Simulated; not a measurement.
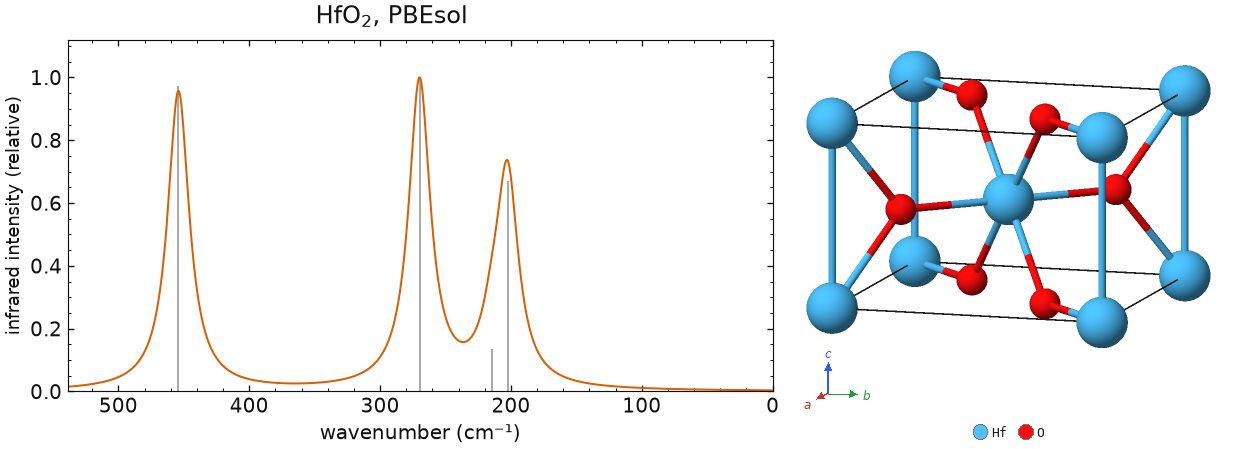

Infrared spectrum of the zone-centre phonons for HfO₂, space group P4_2/mnm (No. 136) (cell built by us, not taken from a database). Lines are broadened by Lorentzians of 20 cm⁻¹ full width; the spectrum is scaled to its strongest line. These are zero-field (TO) frequencies; inactive modes don't show. The conventional cell is drawn beside the plot.

The strongest infrared line is at 269.9 cm⁻¹, followed by 454.1 (97 % of it), 202.6 (67 % of it) and 214.2 (13 % of it).

How it was computed, with an electronic-structure code: perturbation theory at the zone centre of a relaxed insulator, optical modes (intensities summed over a level), dielectric tensors and Born charges, a negative frequency is imaginary, spin-unpolarised plane waves. Level: PBEsol.

| setting | value |
| --- | --- |
| periodic directions | 3 |
| potentials | PAW |
| wave cutoff | 420 eV |
| k mesh | 4×4×6 |

Starting cell:
```
Hf O
1.0
     4.83029    0.00000    0.00000
     0.00000    4.83029    0.00000
     0.00000    0.00000    3.20969
Hf O
2 4
Direct
  0.50000 0.50000 0.50000
  0.00000 0.00000 0.00000
  0.19497 0.80503 0.50000
  0.80503 0.19497 0.50000
  0.30503 0.30503 0.00000
  0.69497 0.69497 0.00000
```

Caveats: empty bands loosely converged; field response not settled on the k mesh; reference bands not vouched for.

The PBEsol phonon run behind this needed 26 s (wall time) on one NVIDIA H100 GPU, with 2 threads of AMD EPYC 7R13 (Zen 3). The host was shared, so the time is rough. The program was a development build.
